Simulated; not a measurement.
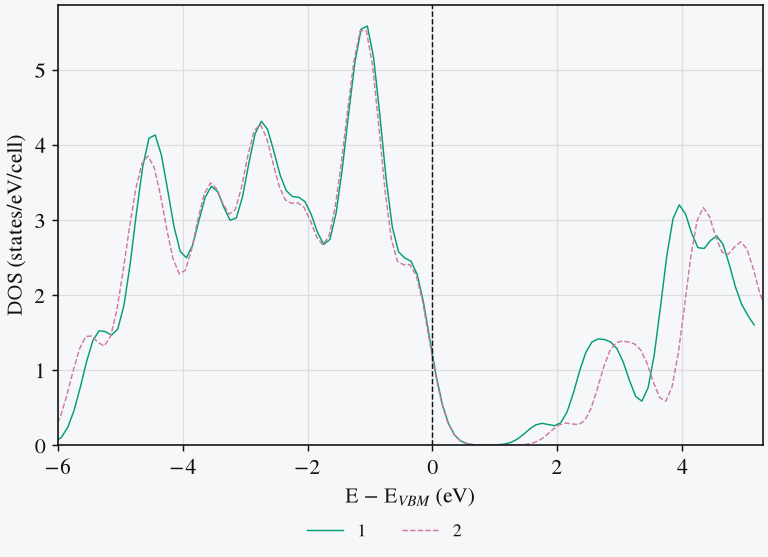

Total densities of states of cubic perovskite-type LiNbO₃, space group Pm-3m (No. 221), 5 atoms in the cell, relaxed with r2SCAN, then under +0.5 % hydrostatic strain (cubic a = 3.953 Å), by two methods on the same cell. The DOS curves are built from the levels of the k mesh with Gaussians 0.55 eV wide, which also blur the band edges; ripples of that width can come from the mesh. Each is counted from its own valence-band top.

Which curve is which? The methods: PBE, r2SCAN.

Answer. 1 is PBE; 2 is r2SCAN. PBE gives a gap of 1.70 eV and r2SCAN gives a gap of 2.09 eV.

Settings. PBE: built-in PAW set, no spin polarisation, no spin-orbit coupling, 6×6×6 k mesh, 420 eV cutoff, Fermi-Dirac smearing of 0.02 eV. r2SCAN: built-in PAW set, no spin polarisation, no spin-orbit coupling, 6×6×6 k mesh, 500 eV cutoff, fixed occupations.

Gaps are the smallest over all k points computed. LDA, GGA and most meta-GGA functionals understate gaps. The cell was built by a generator and needn't be a form met in nature. r2SCAN: the PAW data sets were made with another functional.

Wall times with 5 atoms in the input: PBE single point, 1.2 s; r2SCAN single point, 2.9 s. They ran on 2 threads (processor not recorded). The times give a sense of scale, and aren't a controlled comparison. The program was a development build.
